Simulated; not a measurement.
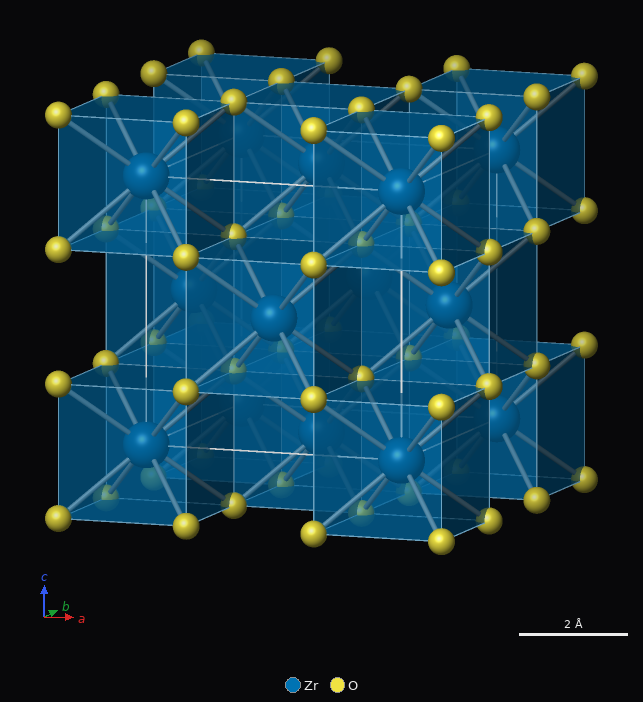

*The input geometry (polyhedral view of the cell 4 times as large as that of the calculation, set on its symmetry axes, seen slightly off an axis; polyhedra are completed across the faces of the cell). An atom can appear more than once, as a periodic image.*

**Single-point calculation, with input and output: ZrO$_{2}$**

System: ZrO$_{2}$ (3 atoms in the cell).
Method: DFT PBE, scalar-relativistic, plane waves, PAW, no spin polarisation.

### Output
```
Engine: dft, aarch64-unknown-linux-gnu
Pseudopotentials: kind: paw
Pseudopotential: Zr, paw, valence charge 12, recommended cutoff 420 eV (normal), Zr.paw
Pseudopotential: O, paw, valence charge 6, recommended cutoff 420 eV (normal), O.paw
Functional definition: PBE
  parameter kappa = 0.804
  parameter beta = 0.06672455060314922
  exchange = pbe_x(kappa = kappa, mu = beta*pi^2/3)
  correlation = pbe_c(beta = beta)
Crystal: 3 atoms, lattice volume = 32.907 Å³
Basis set: ecut = 420 eV, 645 PW (Γ), exchange–correlation on 50×50×50 points (8 copies of the dense FFT grid, shifted against one another)
Bands: 16, of which v1, the nominal top of the filled ones, is band 12 counted from 1 (11 counted from 0)
Symmetry: 48 space group operations
Space group: Fm-3m (ITA 225), of the structure as read, at distance tolerance 3.2e-5 Å
k-points: 72 of 1728
Non-local potential: Zr, projectors of the file, l = 0: 3, l = 1: 2, l = 2: 2, l = 3: 2
Non-local potential: O, projectors of the file, l = 0: 2, l = 1: 2, l = 2: 1
PAW form: soft (Blöchl's): semilocal exchange-correlation on the pseudo side does not see the compensation charge
PAW one-centre angular grid: Zr, 590 points (default); XC on 64 Gauss nodes
PAW one-centre angular grid: O, 110 points (default); XC on 64 Gauss nodes
Initial density: superposition of atomic densities (neutral atoms: chi_scale 0, normalization atom), corrected by the library's trained network
Initial wavefunctions: pseudopotential atomic-orbital guess
Functional: x = pbe(κ = 0.804, μ = 0.2195149727645171), c = pbe(β = 0.06672455060314922)
SCF iter   1: F=—  HF=-5323.812961 eV  |F-HF|=—  |Δ(HF+E_count)|=         —  Δρ=2.21e-3  dr2=1.09e-3  ethr=1.77e-3  ⟨swp⟩=5.6  Hψ=5331  notcnv=0
preconditioner: auto → none  [insulator: Δε(μ)=3.397 eV  Ē_g=17.278 eV  σ=0.050 eV  W_gap=1.00  n_scr=14 (ndim 8)  ℏωp=30.4 eV  f_vac=0.022  D(μ)=0.00/eV (n_scr^D=0)  ε∞_Penn≈4.1]
SCF iter   2: F=—  HF=-5323.812954 eV  |F-HF|=—  |Δ(HF+E_count)|=   7.74e-6  Δρ=1.53e-3  dr2=6.02e-4  ethr=4.53e-6  ⟨swp⟩=2.0  Hψ=2664  notcnv=0
SCF iter   3: F=—  HF=-5323.812837 eV  |F-HF|=—  |Δ(HF+E_count)|=   1.17e-4  Δρ=5.88e-4  dr2=1.77e-5  ethr=2.51e-6  ⟨swp⟩=2.0  Hψ=1581  notcnv=0
SCF iter   4: F=—  HF=-5323.813005 eV  |F-HF|=—  |Δ(HF+E_count)|=   1.68e-4  Δρ=1.60e-4  dr2=1.44e-6  ethr=7.37e-8  ⟨swp⟩=2.0  Hψ=1882  notcnv=0
iter 5 did not close the SCF: its close was put off for the readings that it lacked (scf_convergence_deferred on its scf_iter line)
SCF iter   5: F=-5323.813012 eV  HF=-5323.813012 eV  |F-HF|=4.35e-8  |Δ(HF+E_count)|=   6.93e-6  Δρ=1.33e-5  dr2=1.89e-8  ethr=5.99e-9  ⟨swp⟩=2.0  Hψ=2014  notcnv=0
SCF iter   6: F=-5323.813012 eV  HF=-5323.813012 eV  |F-HF|=9.05e-10  |Δ(HF+E_count)|=   5.17e-8  Δρ=2.45e-6  dr2=1.39e-9  ethr=7.87e-11  ⟨swp⟩=2.0  Hψ=4071  notcnv=0
SCF 1 converged in 6 iterations: F = -5323.813012 eV  dr2 = 1.39e-9
  greatest PAW one-centre occupation: 0.995 electrons in one spin orbital (limit 2), on the Zr atom at site 0 (counted from 0), in its partial waves of l = 0
SCF converged after 6 iterations
Free energy (F): -5323.813012 eV
Harris-Foulkes:  -5323.813012 eV  (|F-HF|=9.05e-10)
Internal energy: -5323.813012 eV  (E = F + TS)
E sigma→0 (E₀):  -5323.813012 eV
Fermi energy:    13.865324 eV
--- Per-component energies (eV) ---
  E_band       = -60.111071
  E_kinetic    = 688.167725
  E_local      = -1138.589057  (includes V_loc(G=0)·N_el)
  E_nonlocal   = 171.157391
  E_hartree    = 376.129095
  E_xc         = -312.176260
  E_vxc        = -383.134600  (∫ρ·V_xc dr)
  E_paw        = -3268.866550  (= ΣΔE_a)
  E_vpaw       = -149.974787  (= ΣTr[D̂ρ^β])
  E_aug_tail   = 0.005025  (compensation charges beyond the density's cutoff)
  E_ewald      = -1839.640381
  E_smearing   = -0.000000  (= −TS)
  E_closure    = 0.000000  (closes the sum)
  Σ components = -5323.813012   (vs F -5323.813012, Δ=0.00e0)
--- Forces (eV/Å), atoms counted from 1 ---
  atom   1  Zr    -0.00000000     0.00000000    -0.00000000
  atom   2  O      0.00000000     0.00000000     0.00000000
  atom   3  O      0.00000000     0.00000000     0.00000000
  max |Σ_I F_I| component: 6.94e-18 eV/Å
--- Stress (GPa, compression-positive) ---
        4.181596      -0.000000       0.000000
        0.000000       4.181596      -0.000000
        0.000000       0.000000       4.181596
  P = ⅓ Tr σ = 4.1816 GPa (41.816 kbar)
--- Band table (eV; the first three rows and the last of 72) ---
  k-point 0: bands = ["-35.8894", "-13.7091", "-13.7091", "-13.7091", "-6.0240", "-3.4565", "6.9411", "6.9411", "6.9411", "11.6491", "11.6491", "11.6491", "15.5477", "15.5477", "18.7773", "21.5689"]
  k-point 1: bands = ["-35.8862", "-13.7612", "-13.7138", "-13.7138", "-5.9230", "-3.5305", "7.0098", "7.0098", "7.1342", "11.4752", "11.5148", "11.5148", "15.6878", "15.6878", "19.0198", "21.2981"]
  k-point 2: bands = ["-35.8776", "-13.8986", "-13.7269", "-13.7269", "-5.6576", "-3.7113", "7.1996", "7.1996", "7.6542", "11.0489", "11.2042", "11.2042", "15.9916", "15.9916", "19.3809", "20.9107"]
  k-point 71: bands = ["-35.8262", "-14.1819", "-14.1819", "-13.8890", "-4.2669", "-4.2669", "7.4357", "7.5198", "9.8029", "9.8029", "10.8030", "11.9806", "16.6357", "16.7745", "18.4874", "18.4874"]
```

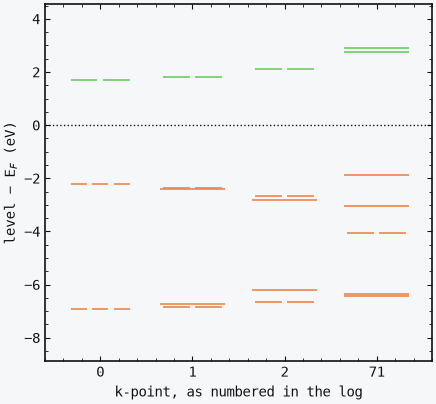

*Kohn–Sham levels near the Fermi level (dotted) at the few k-points that the log prints; levels within 0.02 eV of each other stand side by side.*

Among these points the highest filled and lowest empty levels are 3.57 eV apart; the gap on the full mesh, 3.37 eV, has an edge at a point that isn't printed.

This output came from the following input.

### Input
```yaml
crystal:
  lattice:
    - [0.0, 2.5434207568, 2.5434207568]
    - [2.5434207568, 0.0, 2.5434207568]
    - [2.5434207568, 2.5434207568, 0.0]
  atoms:
    - { symbol: Zr, position: [0.0, 0.0, 0.0] }
    - { symbol: O, position: [0.25, 0.25, 0.25] }
    - { symbol: O, position: [0.75, 0.75, 0.75] }
basis:
  ecutwfc: 420
  ecutrho_ratio: 4
kpoints:
  mp_grid: { grid: [12, 12, 12] }
hamiltonian:
  xc: pbe
scf:
  occupations: { method: gaussian, width: 0.05 }
output:
  forces: true
  stress: true
  eigenvalues: true
```

Launched with:
```bash
dft run input.yaml --threads 2 --pin off --max-ram 2662MiB --backend cpu --events-out ev --progress --plain --runs-dir out
```

### Key numbers

```csv
quantity,value
outcome,converged
space group (tolerance 0.01 Å),Fm-3m (225)
electrons treated,24
free energy,−5323.8130 eV
Fermi energy,13.865 eV
gap on the k-point mesh,3.37 eV
pressure,4.18 GPa
largest force (length of the vector),under 0.001 eV/Å
hardware,"2 threads of Arm Neoverse V2, 24 GiB of memory available, shared host"
wall time,0.87 s (CPU time 1.6 s)
peak memory,0.32 GiB
```
